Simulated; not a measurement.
LaNi₂P₂: several calculations on one system

Part 1: Relaxation

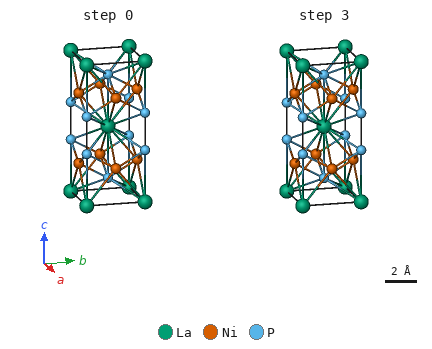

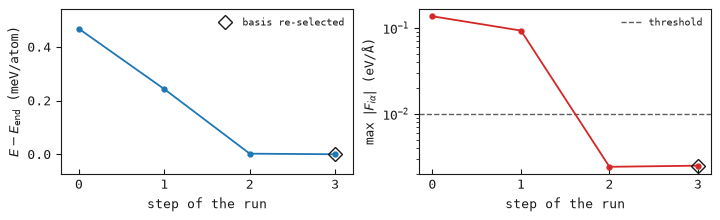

First and last geometry of a relaxation of crystalline LaNi₂P₂ (built on the ThCr2Si2 type), with the history of the run. Style: ball-and-stick. Shown: the conventional cell (2 times the calculation's cell), slightly off an axis. Lengths and directions refer to the drawn axes.

Case: volume × 0.960.

Level of theory: DFT r2SCAN, scalar-relativistic, plane waves, PAW. (plane-wave cutoff 500 eV; k-point mesh 10 × 10 × 10; occupations gaussian; smearing width 0.05 eV; collinear spin; cell relaxed at fixed volume; force threshold 0.01 eV/Å; at most 40 steps)

> Did the run converge, and what did it change?

It converged. The largest moves relative to the cell, 0.014 Å, are those of P atoms. La and Ni stay in place. The drawn cell changes at constant volume: a = b 3.951 → 3.960 Å (+0.2 %), c 9.514 → 9.472 Å (−0.4 %). Among the contacts that change: Ni–P 2.269 → 2.278 Å, La–Ni 3.092 → 3.087 Å. The space group stays I4/mmm (No. 139). Over 2 accepted moves (3 points after the start) the energy falls by 0.5 meV per atom. The largest force component goes from 0.14 to 0.0025 eV/Å. The pressure goes from 5.41 to 4.94 GPa. At 1 point the geometry stayed and the basis and grid were re-selected for the new cell (energy shift of less than 0.05 meV per atom at most each time). The program noted that the starting moments weren't kept.

Part 2: Relaxation

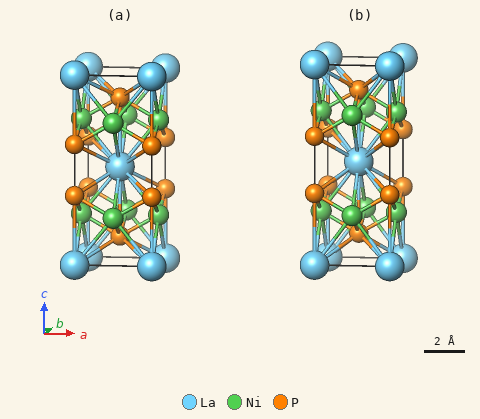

The structure of crystalline LaNi₂P₂ (built on the ThCr2Si2 type) before (left) and after (right) a relaxation, at one scale.

A ball-and-stick model of the conventional cell (2 times the calculation's cell), seen slightly off an axis. Lengths and directions refer to the drawn axes.

Case: volume × 1.020.

These are results of DFT r2SCAN, scalar-relativistic, plane waves, PAW, not measurements.

The input:
```yaml
crystal:
  lattice:
    - [-2.0078307747, 2.0078307747, 4.893357767]
    - [2.0078307747, -2.0078307747, 4.893357767]
    - [2.0078307747, 2.0078307747, -4.893357767]
  atoms:
    - { symbol: La, position: [0.0, 0.0, 0.0] }
    - { symbol: Ni, position: [0.75, 0.25, 0.5], spin: 0.05 }
    - { symbol: Ni, position: [0.25, 0.75, 0.5], spin: 0.05 }
    - { symbol: P, position: [0.365171567, 0.365171567, 0.0] }
    - { symbol: P, position: [0.634828433, 0.634828433, 0.0] }
basis:
  ecutwfc: 500
  ecutrho_ratio: 4
kpoints:
  mp_grid: { grid: [10, 10, 10] }
hamiltonian:
  xc: r2scan
scf:
  occupations: { method: gaussian, width: 0.05 }
output:
  forces: true
  stress: true
  eigenvalues: true
  populations: true
magnetization:
  spin_polarized: true
relax:
  f_tol: 0.01
  max_steps: 40
  cell: { stress_tol: 0.1, fix: [volume] }
```

Run as
```bash
dft run input.yaml --threads 4 --pin off --max-ram 8192MiB --backend cpu --events-out ev --progress --plain --runs-dir out
```

> What changed between the two?

After 5 accepted moves (7 points after the start) the energy has fallen by 6.9 meV per atom. The largest force component goes from 0.12 to 0.00071 eV/Å. The pressure goes from −2.79 to 1.16 GPa. The line search rejected the trial step at point 3 of the run, counted from 0. The SCF was repeated once at an unchanged geometry on a basis and grid sized afresh for the cell, which shifted the energy by 0.1 meV per atom at most. The largest moves relative to the cell, 0.078 Å, are those of P4 and P5. P5 goes along +c. La and Ni stay in place. The drawn cell changes at constant volume: a = b 4.016 → 3.909 Å (−2.7 %), c 9.787 → 10.328 Å (+5.5 %). Some distances before and after: P4–P5 2.639 → 2.940 Å, La1–P4 3.574 → 3.694 Å, La1–Ni2 3.165 → 3.238 Å, Ni2–P4 2.303 → 2.249 Å. The space group stays I4/mmm (No. 139). The program noted that the starting moments weren't kept. The run took 3.8 min on 4 threads of Arm Neoverse V2, on a shared host, peak memory 1.3 GiB.

Part 3: A change

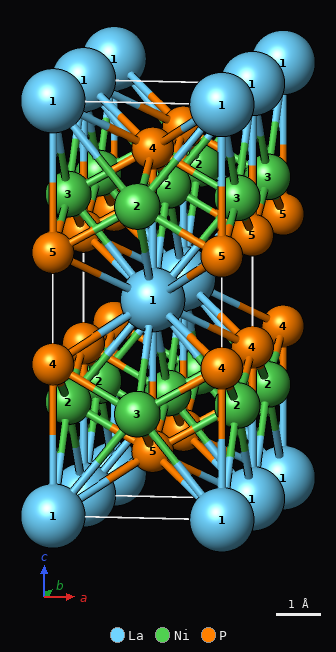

Reference structure: a crystal of LaNi2P2 (built on the ThCr2Si2 type). A ball-and-stick model of the conventional cell (2 times the calculation's cell), repeated 1 × 2 × 1 with one cell outlined, seen slightly off an axis. Lengths and directions refer to the drawn axes.

All numbers below come from DFT r2SCAN, scalar-relativistic, plane waves, PAW. (plane-wave cutoff 500 eV; k-point mesh 10 × 10 × 10; occupations gaussian; smearing width 0.05 eV; collinear spin)

The variant: The cell is strained by −2.0 % along a and none across it (volume −2.0 %), the atoms keeping their fractional coordinates. No relaxation follows.

Input file:
```yaml
crystal:
  lattice:
    - [-1.9547285597, 1.9946209793, 4.8611636917]
    - [1.9547285597, -1.9946209793, 4.8611636917]
    - [1.9547285597, 1.9946209793, -4.8611636917]
  atoms:
    - { symbol: La, position: [0.0, 0.0, 0.0] }
    - { symbol: Ni, position: [0.75, 0.25, 0.5], spin: 0.05 }
    - { symbol: Ni, position: [0.25, 0.75, 0.5], spin: 0.05 }
    - { symbol: P, position: [0.365171567, 0.365171567, 0.0] }
    - { symbol: P, position: [0.634828433, 0.634828433, 0.0] }
basis:
  ecutwfc: 500
  ecutrho_ratio: 4
kpoints:
  mp_grid: { grid: [10, 10, 10] }
hamiltonian:
  xc: r2scan
scf:
  occupations: { method: gaussian, width: 0.05 }
output:
  forces: true
  stress: true
  eigenvalues: true
  populations: true
magnetization:
  spin_polarized: true
```

Command:
```bash
dft run input.yaml --threads 4 --pin off --max-ram 8192MiB --backend cpu --events-out ev --progress --plain --runs-dir out
```

### What does the calculation give for the changed structure?

The energy rises by 5.1 meV per atom. Pressure: −0.1 GPa before, 3.1 GPa after. The principal stresses (compression positive) are 5.5 GPa along a, 2.2 GPa along c, 1.6 GPa along b. The largest forces, 0.099 eV/Å, act on P4 and P5; on P4 it points along +c. Among the bonded contacts that change: Ni–P 2.287 → 2.253 to 2.287 Å, La–P 3.111 → 3.085 Å, La–Ni 3.144 → 3.119 to 3.144 Å. The space group (tolerance 0.01 Å) goes from I4/mmm (No. 139) to Immm (No. 71).

Drawn alike, the variant:

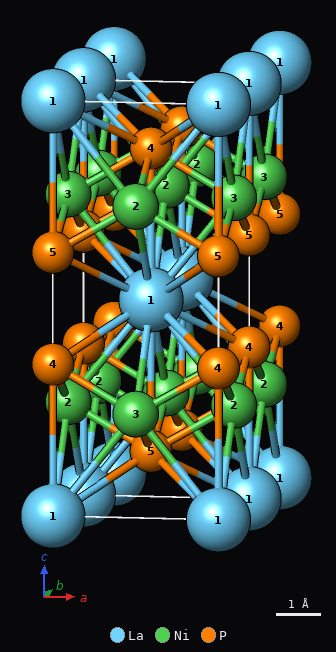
